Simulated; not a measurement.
Run report: ZnO, band-structure calculation

ZnO (4 atoms in the cell), computed with DFT, r2SCAN, plane waves, PAW, no spin polarisation.

The structure was built on a prototype by a generator. The geometry comes from this level: r2SCAN (a point of a series of strains). It belongs to a series of runs on one base structure; here: uniaxial_x strain +2.5%.

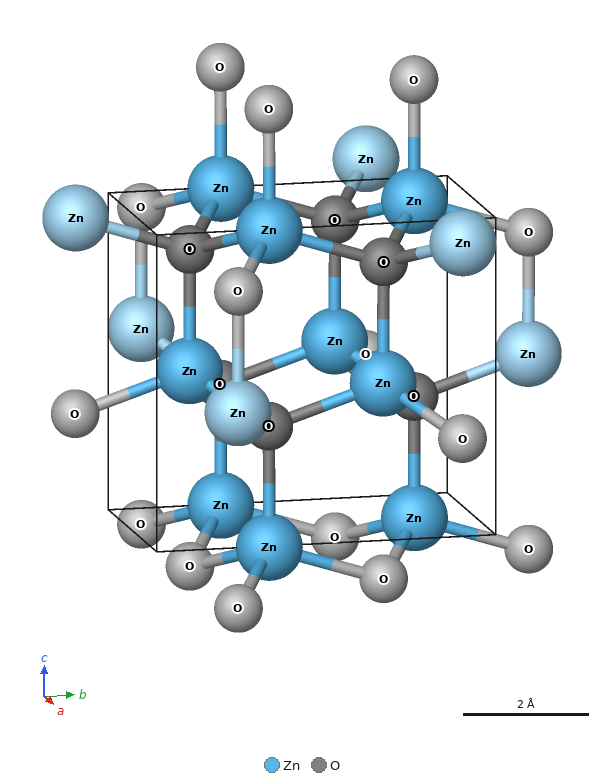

*The structure as given in the input (ball-and-stick view of the cell 2 times as large as that of the calculation, set on its symmetry axes, seen slightly off an axis; neighbours outside the cell are drawn fainter).*

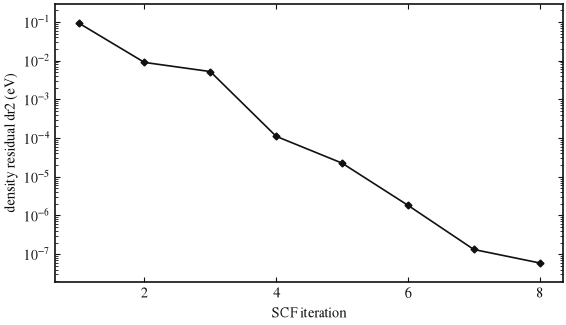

*Convergence of the self-consistent field: density residual dr2 against the SCF iteration.*

The residual falls at every step.

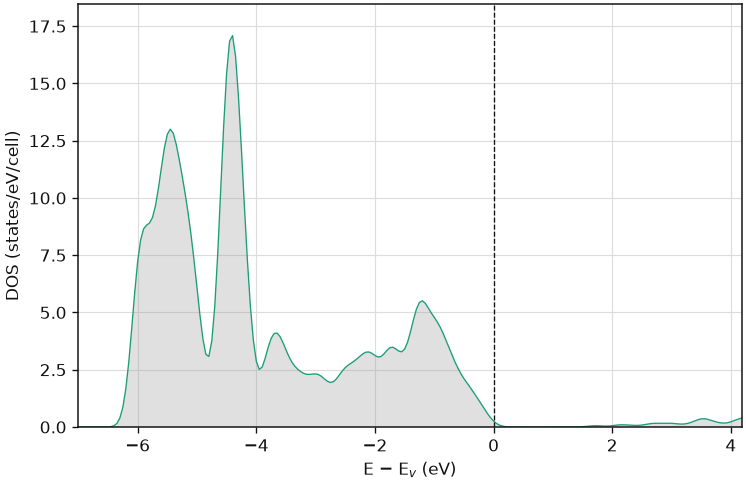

*Density of states (the curve is built from the levels of the k mesh with Gaussians 0.3 eV wide, which also blur the band edges), with energies from the valence-band top.*

There is a gap of 1.19 eV on the k-point mesh. Small ripples come from the finite k-point mesh.

The input that produced these results follows, with the program's output.

Input:
```yaml
crystal:
  lattice:
    - [3.3162243829, 0.0, 0.0]
    - [-1.6581121915, 2.8018873759, 0.0]
    - [0.0, 0.0, 5.2109518227]
  atoms:
    - { symbol: Zn, position: [0.3320297847, 0.6640595694, -0.0038562075] }
    - { symbol: Zn, position: [0.6679702153, 0.3359404306, 0.4961437925] }
    - { symbol: O, position: [0.3306176637, 0.6612353273, 0.3788562075] }
    - { symbol: O, position: [0.6693823363, 0.3387646727, 0.8788562075] }
kpoints:
  mp_grid: { grid: [12, 12, 6] }
  band_path:
    path:
      - [0.0, 0.0, 0.0]
      - [0.5, 0.0, 0.0]
      - [0.3333333333, 0.3333333333, 0.0]
      - [0.0, 0.0, 0.5]
      - [0.5, 0.0, 0.5]
      - [0.3333333333, 0.3333333333, 0.5]
    npoints: 1
hamiltonian:
  xc: r2scan
scf:
  occupations: { method: fixed }
  n_extra_bands: 5
output:
  forces: true
  stress: true
  eigenvalues: true
```

The program's output:
```
scf.n_extra_bands = 5 over 18 filled bands (N_el = 36.0): the run solves 23 bands
Engine: dft, x86_64-unknown-linux-gnu
Pseudopotentials: kind: paw
Pseudopotential: Zn, paw, valence charge 12, recommended cutoff 500 eV (meta_gga), Zn.paw
Pseudopotential: O, paw, valence charge 6, recommended cutoff 500 eV (meta_gga), O.paw
Functional definition: r2SCAN
  parameter k0 = 0.174
  parameter k1 = 0.065
  parameter a1 = 4.9479
  exchange = r2scan_x(k0 = k0, k1 = k1, a1 = a1)
  correlation = r2scan_c
Crystal: 4 atoms, lattice volume = 48.419 Å³
Basis set: ecut = 500 eV, 1223 PW (Γ), exchange–correlation on 100×96×160 points (64 copies of the dense FFT grid, shifted against one another)
Bands: 23, of which v1, the nominal top of the filled ones, is band 18 counted from 1 (17 counted from 0)
Symmetry: 4 space group operations
Space group: Cmc21 (ITA 36), of the structure as read, at distance tolerance 3.6e-5 Å
k-points: 172 of 864 (time reversal used)
Non-local potential: Zn, projectors of the file, l = 0: 2, l = 1: 2, l = 2: 3, l = 3: 1
Non-local potential: O, projectors of the file, l = 0: 2, l = 1: 2, l = 2: 1
PAW form: soft (Blöchl's): semilocal exchange-correlation on the pseudo side does not see the compensation charge
PAW frozen core: Zn, regenerated for the run's functional (the file was generated under x = pbe(κ = 0.804, μ = 0.2195149727645171), c = pbe(β = 0.06672455060314922))
PAW frozen core: O, regenerated for the run's functional (the file was generated under x = pbe(κ = 0.804, μ = 0.2195149727645171), c = pbe(β = 0.06672455060314922))
PAW one-centre angular grid: Zn, 590 points (default); XC on 261 of its mesh's 2673 points in the sphere
PAW one-centre angular grid: O, 302 points (default); XC on 160 Gauss nodes
Initial density: superposition of atomic densities (neutral atoms: chi_scale 0, normalization atom), corrected by the library's trained network
Initial wavefunctions: pseudopotential atomic-orbital guess
Functional: x = r2scan, c = r2scan; τ floored in thin density (d = 2e-4 eV/Å³)
SCF iter   1: F=—  HF=-7789.816210 eV  |F-HF|=—  |Δ(HF+E_count)|=         —  Δρ=2.00e-2  dr2=9.44e-2  dr2_τ=9.38e-2  ethr=1.77e-3  ⟨swp⟩=5.0  Hψ=15392  notcnv=0  defer=495
preconditioner: auto → Resta (q_TF=auto, 2.597 Å⁻¹)  ε∞=6.0  [insulator: Δε(μ)=1.327 eV  Ē_g=14.303 eV  n_scr=22 (ndim 8)  ℏωp=32.0 eV  f_vac=0.040  ε∞_Penn≈6.0]
SCF iter   2: F=—  HF=-7789.837516 eV  |F-HF|=—  |Δ(HF+E_count)|=   2.13e-2  Δρ=4.81e-3  dr2=9.02e-3  dr2_τ=6.73e-4  ethr=2.62e-4  ⟨swp⟩=2.4  Hψ=8542  notcnv=0  defer=496
SCF iter   3: F=—  HF=-7789.834967 eV  |F-HF|=—  |Δ(HF+E_count)|=   2.55e-3  Δρ=4.68e-3  dr2=5.23e-3  dr2_τ=2.13e-4  ethr=2.50e-5  ⟨swp⟩=2.0  Hψ=6883  notcnv=0  defer=516
SCF iter   4: F=—  HF=-7789.833826 eV  |F-HF|=—  |Δ(HF+E_count)|=   1.14e-3  Δρ=5.17e-4  dr2=1.11e-4  dr2_τ=2.94e-5  ethr=1.45e-5  ⟨swp⟩=3.0  Hψ=6778  notcnv=0  defer=516
SCF iter   5: F=—  HF=-7789.833893 eV  |F-HF|=—  |Δ(HF+E_count)|=   6.75e-5  Δρ=2.89e-4  dr2=2.25e-5  dr2_τ=2.14e-6  ethr=3.08e-7  ⟨swp⟩=2.9  Hψ=7924  notcnv=0  defer=357
SCF iter   6: F=—  HF=-7789.833919 eV  |F-HF|=—  |Δ(HF+E_count)|=   2.54e-5  Δρ=5.19e-5  dr2=1.83e-6  dr2_τ=3.92e-8  ethr=6.25e-8  ⟨swp⟩=2.0  Hψ=5929  notcnv=0  defer=172
SCF iter   7: F=—  HF=-7789.833919 eV  |F-HF|=—  |Δ(HF+E_count)|=   4.57e-8  Δρ=1.81e-5  dr2=1.32e-7  dr2_τ=1.06e-8  ethr=5.08e-9  ⟨swp⟩=2.3  Hψ=6645  notcnv=0  defer=172
SCF iter   8: F=-7789.833919 eV  HF=-7789.833919 eV  |F-HF|=4.39e-8  |Δ(HF+E_count)|=   2.05e-8  Δρ=1.09e-5  dr2=5.92e-8  dr2_τ=4.46e-9  ethr=2.78e-10  ⟨swp⟩=9.1  Hψ=20051  notcnv=0
SCF 1 converged in 8 iterations: F = -7789.833919 eV  dr2 = 5.92e-8
  greatest PAW one-centre occupation: 0.987 electrons in one spin orbital (limit 2), on the Zn atom at site 0 (counted from 0), in its partial waves of l = 2
NSCF: frozen V_eff on 6 k-points
SCF converged after 8 iterations
Free energy (F): -7789.833919 eV
Harris-Foulkes:  -7789.833919 eV  (|F-HF|=4.39e-8)
Internal energy: -7789.833919 eV  (E = F + TS)
E sigma→0 (E₀):  -7789.833919 eV
Fermi energy:    6.615784 eV
--- Per-component energies (eV) ---
  E_band       = 39.321226
  E_kinetic    = 611.406105
  E_local      = -4043.274024  (includes V_loc(G=0)·N_el)
  E_nonlocal   = 1342.492554
  E_hartree    = 1667.268886
  E_xc         = -392.171223
  E_vxc        = -314.977841  (∫ρ·V_xc dr)
  E_paw        = -4029.223143  (= ΣΔE_a)
  E_vpaw       = -909.995132  (= ΣTr[D̂ρ^β])
  E_aug_tail   = 0.001807  (compensation charges beyond the density's cutoff)
  E_vtau       = 19.139138  (kinetic-family band-sum trace: ∫τ·v_τ [+ j·A + Jᵃ·Aᵃ] dr)
  E_ewald      = -2945.905763
  E_core_change = -0.429119  (= ΣΔE_core)
  E_smearing   = -0.000000  (= −TS)
  E_closure    = -0.000000  (closes the sum)
  Σ components = -7789.833919   (vs F -7789.833919, Δ=0.00e0)
--- Forces (eV/Å), atoms counted from 1 ---
  atom   1  Zn     0.00000000    -0.00263001    -0.00161204
  atom   2  Zn    -0.00000000     0.00263001    -0.00161204
  atom   3  O      0.00000000    -0.00204585     0.00152656
  atom   4  O     -0.00000000     0.00204585     0.00152656
  max |Σ_I F_I| component: 1.71e-4 eV/Å
--- Stress (GPa, compression-positive) ---
       -5.129332      -0.000000      -0.000000
       -0.000000      -3.006833       0.000000
       -0.000000       0.000000      -2.616895
  P = ⅓ Tr σ = -3.5844 GPa (-35.844 kbar)
--- Band table (eV; the first three rows and the last of 172) ---
  k-point 0: bands = ["-12.3240", "-11.6448", "0.8340", "0.8862", "0.9498", "1.0274", "1.0759", "1.1101", "2.0416", "2.0525", "2.2459", "2.2529", "2.5225", "5.7378", "5.8534", "6.5086", "6.5589", "6.6158", "7.8029", "12.3282", "15.4433", "19.9388", "20.3150"]
  k-point 1: bands = ["-12.2804", "-11.6923", "0.8409", "0.8928", "0.9029", "0.9640", "1.0076", "1.0563", "2.0608", "2.0709", "2.2391", "2.2446", "2.8585", "5.7942", "5.9000", "6.0168", "6.5055", "6.5666", "8.3974", "12.0839", "15.6619", "19.9459", "20.3078"]
  k-point 2: bands = ["-12.1601", "-11.8206", "0.7792", "0.8003", "0.8638", "0.9150", "0.9592", "1.0086", "2.1098", "2.1171", "2.2151", "2.2167", "3.5734", "5.2151", "5.9473", "6.0505", "6.3582", "6.4308", "9.4244", "11.4223", "16.3110", "18.8880", "20.0253"]
  k-point 171: bands = ["-11.5944", "-11.5944", "0.7242", "0.7242", "1.1861", "1.1861", "1.4678", "1.4678", "2.1547", "2.1547", "2.3568", "2.3568", "3.1642", "3.1642", "4.4235", "4.4235", "5.3692", "5.3692", "13.5820", "13.5820", "16.0359", "16.0359", "17.0233"]
```

File bands.tsv:
```
# k_distance	band_0	band_1	band_2	band_3	band_4	band_5	band_6	band_7	band_8	band_9	band_10	band_11	band_12	band_13	band_14	band_15	band_16	band_17	band_18	band_19	band_20	band_21	band_22
# fermi_ev = 6.615784
# lock_threshold_ev = 1e-6
# [0, 0, 0] at k_distance = 0.000000
# [0.5, 0, 0] at k_distance = 1.100795
# [0.3333333333, 0.3333333333, 0] at k_distance = 1.744233
# [0, 0, 0.5] at k_distance = 3.165331
# [0.5, 0, 0.5] at k_distance = 4.266125
# [0.3333333333, 0.3333333333, 0.5] at k_distance = 4.909564
# levels_relative_to = fermi_ev
# free_energy_ev = -7789.833919
# largest_residual_norms_ev = 4.340e-4 6.546e-4 6.033e-4 7.797e-4 5.114e-4 4.053e-4 5.386e-4 6.244e-4 6.211e-4 5.997e-4 1.100e-3 1.185e-3 6.197e-4 1.359e-3 1.081e-3 1.102e-3 1.413e-3 1.221e-3 1.119e-3 9.496e-4 1.222e-3 1.232e-3 1.895e-3
0.000000	-18.939766	-18.260579	-5.781797	-5.729608	-5.665999	-5.588421	-5.539931	-5.505694	-4.574144	-4.563281	-4.369893	-4.362843	-4.093311	-0.877983	-0.762428	-0.107219	-0.056874	0.000000	1.187104	5.712453	8.827512	13.322976	13.699200
1.100795	-18.320188	-18.111072	-5.934790	-5.700102	-5.461634	-5.100240	-5.031933	-4.944726	-4.521421	-4.412713	-4.326497	-4.259633	-3.749438	-3.585744	-2.819103	-2.245100	-1.287806	-0.848101	6.326101	7.324209	8.166439	9.107870	11.239977
1.744233	-18.161361	-18.160401	-5.746421	-5.392952	-5.380872	-4.992847	-4.696577	-4.689950	-4.622136	-4.507970	-4.488637	-4.460556	-3.784251	-3.557830	-3.545329	-1.910044	-1.909289	-1.745043	8.200155	8.203442	8.291208	8.615915	11.376984
3.165331	-18.608133	-18.608133	-5.885125	-5.885125	-5.710512	-5.710512	-5.660269	-5.660269	-4.447372	-4.447372	-4.444213	-4.444213	-2.223617	-2.223617	-0.461591	-0.461591	-0.373667	-0.373667	3.870485	3.870485	10.779259	10.779259	13.652090
4.266125	-18.207576	-18.207576	-6.090319	-6.090319	-5.247227	-5.247227	-5.175176	-5.175176	-4.388352	-4.388352	-4.305276	-4.305276	-3.782426	-3.782426	-1.505690	-1.505690	-1.341388	-1.341388	6.234743	6.234743	8.971354	8.971354	11.938534
4.909564	-18.151376	-18.151376	-5.714322	-5.714322	-5.493577	-5.493577	-4.993330	-4.993330	-4.553514	-4.553514	-4.073762	-4.073762	-3.701097	-3.701097	-2.707025	-2.707025	-1.210119	-1.210119	8.465300	8.465300	8.643567	8.643567	9.420996
```

Key numbers:

| quantity | value |
| --- | --- |
| outcome | converged |
| space group (tolerance 0.01 Å) | Cmc2₁ (36) |
| electrons treated | 36 |
| free energy | −7789.8339 eV |
| Fermi energy | 6.616 eV |
| gap on the k-point mesh | 1.19 eV |
| pressure | −3.58 GPa |
| largest force (length of the vector) | 0.003 eV/Å |
| hardware | 2 threads of an x86-64 CPU, shared host |
| wall time | 23 s (CPU time 45 s) |
| peak memory | 0.64 GiB |
